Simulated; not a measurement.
## Band-structure calculation of MgI2 (part 2 of 2)

Continued. System: MgI2 (P-1, 3 atoms in the cell). Method: DFT, HSE06, plane waves, PAW, no spin polarisation; cutoff 420 eV, 6×6×4 k-mesh, fixed occupations. The structure was built on a prototype by a generator. The geometry comes from this level: r2scan-rvv10 (a point of a series of strains). It belongs to a series of runs on one base structure; here: shear_xy strain +2.0%.

Geometry of the input (Å; fractional positions):
```
4.1572  0.0416  0.0000
-2.0426  3.5795  0.0000
0.0000  0.0000  6.8733
Mg 0.0000  0.0000  0.0000
I  0.3333  0.6667  0.2426
I  0.6667  0.3333  0.7574
```

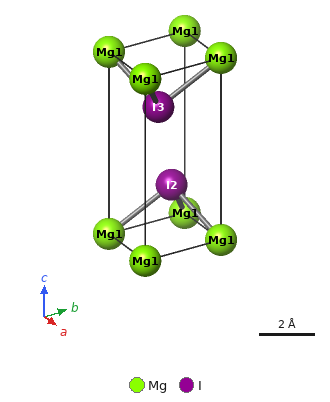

Figure 1. The structure as given in the input (ball-and-stick view of the cell of the calculation, seen slightly off an axis; atoms are numbered from 1 in the order of the input). An atom can appear more than once, as a periodic image.

Output, continued
```
  k-point 2: bands = ["-76.0321", "-41.8001", "-41.7993", "-41.7987", "-41.7982", "-41.7881", "-41.7879", "-41.7855", "-41.7854", "-41.7804", "-41.7803", "-40.9290", "-40.9268", "-40.9250", "-8.7210", "-8.3148", "1.3488", "2.6843", "3.7950", "3.8802", "3.9944", "4.0719", "9.9288", "10.0619", "11.7201", "11.9312"]
  k-point 75: bands = ["-76.0320", "-41.7999", "-41.7993", "-41.7976", "-41.7974", "-41.7886", "-41.7877", "-41.7857", "-41.7854", "-41.7799", "-41.7799", "-40.9300", "-40.9276", "-40.9249", "-7.9988", "-7.8966", "0.2603", "0.7631", "2.8306", "3.0232", "3.3530", "3.4055", "8.6794", "10.3501", "10.8823", "11.2896"]
```

File bands.tsv
```
# k_distance	band_0	band_1	band_2	band_3	band_4	band_5	band_6	band_7	band_8	band_9	band_10	band_11	band_12	band_13	band_14	band_15	band_16	band_17	band_18	band_19	band_20	band_21	band_22	band_23	band_24	band_25
# fermi_ev = 4.232636
# lock_threshold_ev = 1e-6
# [0, 0, 0] at k_distance = 0.000000
# [0.5, 0, 0] at k_distance = 0.865144
# [0.3333333333, 0.3333333333, 0] at k_distance = 1.373362
# [0, 0, 0.5] at k_distance = 2.471942
# [0.5, 0, 0.5] at k_distance = 3.337086
# [0.3333333333, 0.3333333333, 0.5] at k_distance = 3.845304
# [0.46875, -0.46875, 0.3125] at k_distance = 5.158643
# levels_relative_to = fermi_ev
# free_energy_ev = -16962.693750
# largest_residual_norms_ev = 8.372e-5 4.562e-5 5.340e-5 5.170e-5 4.529e-5 4.163e-5 5.491e-5 4.225e-5 4.277e-5 4.185e-4 5.323e-5 1.272e-4 1.315e-4 1.558e-4 2.962e-4 2.361e-4 7.457e-4 1.049e-3 7.154e-4 7.239e-4 6.119e-4 7.993e-4 1.251e-3 1.648e-3 1.552e-3 1.628e-3
0.000000	-80.264696	-46.032650	-46.032008	-46.031319	-46.030870	-46.020714	-46.020502	-46.018237	-46.017871	-46.013149	-46.012817	-45.161669	-45.159481	-45.157683	-13.125825	-12.321542	-3.828122	-0.543739	-0.458390	-0.132433	-0.058910	0.000000	4.709727	5.726653	7.682135	7.899541
0.865144	-80.264639	-46.031941	-46.031396	-46.030885	-46.030607	-46.020824	-46.020664	-46.018635	-46.017611	-46.012772	-46.012549	-45.162372	-45.160124	-45.157918	-12.341772	-12.097599	-3.884692	-3.047390	-2.058341	-1.420953	-0.975555	-0.432973	4.644592	6.405280	6.449610	8.147905
1.373362	-80.264628	-46.032021	-46.031690	-46.030430	-46.030289	-46.020909	-46.020672	-46.018317	-46.018058	-46.012586	-46.012528	-45.162125	-45.160870	-45.157669	-12.132811	-12.122275	-3.591813	-2.569714	-2.566645	-2.053635	-1.354925	-1.304748	4.848405	8.462910	8.488278	8.625640
2.471942	-80.264696	-46.032717	-46.031943	-46.031334	-46.030878	-46.020692	-46.020533	-46.018095	-46.017987	-46.013016	-46.012934	-45.161670	-45.159481	-45.157683	-12.953609	-12.547477	-2.883878	-1.548375	-0.437644	-0.352430	-0.238255	-0.160741	5.696132	5.829246	7.487478	7.698600
3.337086	-80.264640	-46.031879	-46.031477	-46.030901	-46.030604	-46.020885	-46.020642	-46.018485	-46.017816	-46.012757	-46.012545	-45.162370	-45.160126	-45.157919	-12.271193	-12.166939	-4.006705	-3.465337	-1.259024	-1.221159	-0.868358	-0.686662	4.534355	6.187872	6.611292	7.103139
3.845304	-80.264628	-46.032080	-46.031645	-46.030430	-46.030278	-46.020841	-46.020748	-46.018226	-46.018162	-46.012601	-46.012471	-45.162123	-45.160869	-45.157667	-12.126008	-12.122567	-3.399841	-3.001827	-2.988830	-2.387293	-0.616159	-0.593096	5.851874	6.749078	6.779072	8.380461
5.158643	-80.264632	-46.032479	-46.031915	-46.030229	-46.030032	-46.021251	-46.020317	-46.018334	-46.018091	-46.012593	-46.012487	-45.162670	-45.160239	-45.157579	-12.270264	-12.103259	-3.954224	-3.299578	-1.538805	-1.461056	-0.814413	-0.728426	4.385225	6.059998	6.979764	7.495091
```

File rho_z.tsv
```
# z_ang	rho[e/angstrom^3]
# format = dft-planar-average/11
# lattice	4.157213060	0.041572131	0.000000000
# lattice	-2.042604009	3.579466053	0.000000000
# lattice	0.000000000	0.000000000	6.873325234
# sites	3
# site	12	0.000000000	0.000000000	0.000000000
# site	53	0.024001681	2.400168079	1.667620566
# site	53	2.090607370	1.220870105	5.205704668
0.000000	9.253895e-1
0.143194	8.035891e-1
0.286389	5.338686e-1
0.429583	3.001950e-1
0.572777	1.967549e-1
0.715971	1.933784e-1
0.859166	2.296203e-1
1.002360	2.936073e-1
1.145554	4.326259e-1
1.288748	6.629191e-1
1.431943	9.104236e-1
1.575137	1.074348e0
1.718331	1.091349e0
1.861526	9.546966e-1
2.004720	7.138370e-1
2.147914	4.622049e-1
2.291108	2.880692e-1
2.434303	2.004606e-1
2.577497	1.476359e-1
2.720691	1.054029e-1
2.863886	7.417202e-2
3.007080	5.211866e-2
3.150274	3.811727e-2
3.293468	3.012647e-2
3.436663	2.775704e-2
3.579857	3.012647e-2
3.723051	3.811727e-2
3.866245	5.211866e-2
4.009440	7.417202e-2
4.152634	1.054029e-1
4.295828	1.476359e-1
4.439023	2.004606e-1
4.582217	2.880692e-1
4.725411	4.622049e-1
4.868605	7.138370e-1
5.011800	9.546966e-1
5.154994	1.091349e0
5.298188	1.074348e0
5.441382	9.104236e-1
5.584577	6.629191e-1
5.727771	4.326259e-1
5.870965	2.936073e-1
6.014160	2.296203e-1
6.157354	1.933784e-1
6.300548	1.967549e-1
6.443742	3.001950e-1
6.586937	5.338686e-1
6.730131	8.035891e-1
```

File v_z.tsv
```
# z_ang	v_es[eV]	v_tot[eV]
# format = dft-planar-average/11
# xc	hse06
# density_cutoff_ev	1680
# datasets	Mg=:simpson_from_first_knot:soft:fock:shift=0	I=:simpson_from_first_knot:soft:fock:shift=0
# lattice	4.157213060	0.041572131	0.000000000
# lattice	-2.042604009	3.579466053	0.000000000
# lattice	0.000000000	0.000000000	6.873325234
# sites	3
# site	12	0.000000000	0.000000000	0.000000000
# site	53	0.024001681	2.400168079	1.667620566
# site	53	2.090607370	1.220870105	5.205704668
0.000000	1.682668e-1	-6.693044e0
0.143194	5.623295e-1	-6.320146e0
0.286389	1.595697e0	-5.337748e0
0.429583	2.865863e0	-4.144671e0
0.572777	3.803532e0	-3.290934e0
0.715971	4.004262e0	-3.235142e0
0.859166	3.662793e0	-3.821925e0
1.002360	3.322030e0	-4.493772e0
1.145554	3.310632e0	-4.844972e0
1.288748	3.642567e0	-4.748076e0
1.431943	4.162897e0	-4.367523e0
1.575137	4.626672e0	-3.934685e0
1.718331	4.834351e0	-3.655132e0
1.861526	4.775832e0	-3.539758e0
2.004720	4.648640e0	-3.381643e0
2.147914	4.733187e0	-2.905156e0
2.291108	5.242897e0	-1.911026e0
2.434303	6.230455e0	-3.975730e-1
2.577497	7.522798e0	1.428485e0
2.720691	8.747812e0	3.161362e0
2.863886	9.603337e0	4.496126e0
3.007080	1.011567e1	5.453436e0
3.150274	1.042515e1	6.130299e0
3.293468	1.059039e1	6.527411e0
3.436663	1.064308e1	6.654131e0
3.579857	1.059039e1	6.527411e0
3.723051	1.042515e1	6.130299e0
3.866245	1.011567e1	5.453436e0
4.009440	9.603337e0	4.496126e0
4.152634	8.747812e0	3.161362e0
4.295828	7.522798e0	1.428485e0
4.439023	6.230455e0	-3.975730e-1
4.582217	5.242897e0	-1.911026e0
4.725411	4.733187e0	-2.905156e0
4.868605	4.648640e0	-3.381643e0
5.011800	4.775832e0	-3.539758e0
5.154994	4.834351e0	-3.655132e0
5.298188	4.626672e0	-3.934685e0
5.441382	4.162897e0	-4.367523e0
5.584577	3.642567e0	-4.748076e0
5.727771	3.310632e0	-4.844972e0
5.870965	3.322030e0	-4.493772e0
6.014160	3.662793e0	-3.821925e0
6.157354	4.004262e0	-3.235142e0
6.300548	3.803532e0	-3.290934e0
6.443742	2.865863e0	-4.144671e0
6.586937	1.595697e0	-5.337748e0
6.730131	5.623295e-1	-6.320146e0
```

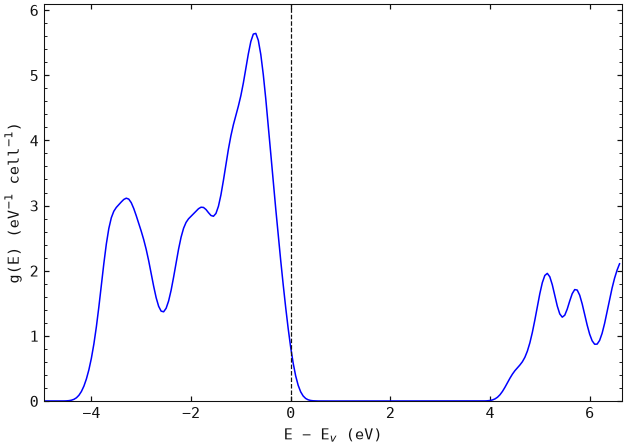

Figure 2. Density of states (the curve is built from the levels of the k mesh with Gaussians 0.4 eV wide, which also blur the band edges), with energies from the valence-band top. There is a gap of 4.41 eV on the k-point mesh. Small ripples come from the finite k-point mesh.

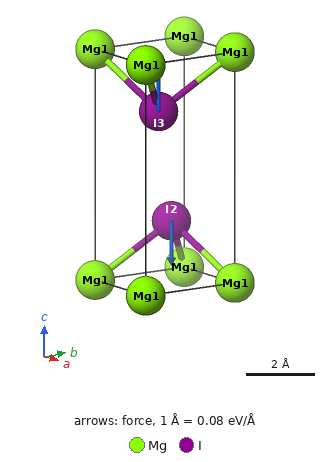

Figure 3. Forces on the atoms as blue arrows (ball-and-stick view of the cell of the calculation, seen slightly off an axis; atoms are numbered from 1 in the order of the input). The largest act on I2, I3 (0.11 eV/Å). The geometry is not a stationary point of this energy.

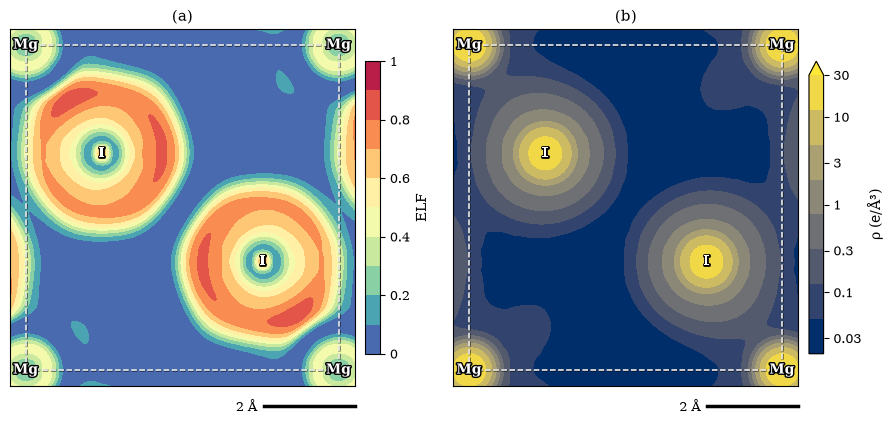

Figure 4. (a) electron localisation function; (b) valence pseudo-density on the (110) plane of the conventional cell. Mg–I (2.91 Å): ρ at the midpoint is about 0.27 e/Å³; the ELF is about 0.85 at the midpoint (two separate closed shells). Away from the nuclei the density in this plane falls to 0.005 e/Å³ at its lowest. The plotted fields are those of the smooth pseudo-waves, so they aren't physical inside the PAW spheres.

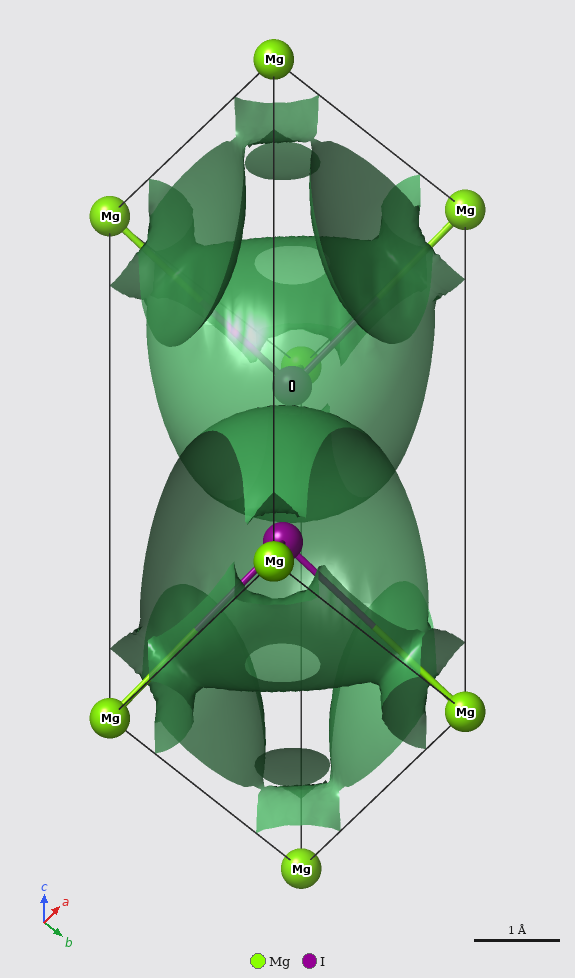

Figure 5. Isosurface of the valence electron density at 0.1 e/Å³ (green), seen at an oblique angle. Sticks mark near contacts. The outline is the cell set on symmetry axes. At this value the density is joined into sheets; it holds about 95 % of the electrons treated as valence (semicore included). On the grid the lowest density along these lines, outside the cores, is 0.14 e/Å³ (Mg–I, 2.91 Å).

Key numbers

```tsv
quantity	value
outcome	converged
space group (tolerance 0.01 Å)	P-1 (2)
electrons treated	44
free energy	−16962.6937 eV
Fermi energy	4.233 eV
gap on the k-point mesh	4.41 eV
pressure	0.44 GPa
largest force (length of the vector)	0.108 eV/Å
wall time	6.6 min (CPU time 23 min)
peak memory	3.7 GiB
```

Notes

The program warns: the exchange loop's threshold is looser than advised for the stress; the SCF threshold is looser than advised for the printed stress. Spin-orbit coupling is left out, which matters for I.

Hardware used: 4 threads of Intel Xeon at 2.5 GHz (Skylake/Cascade Lake). The host was shared, and the program was a development build.
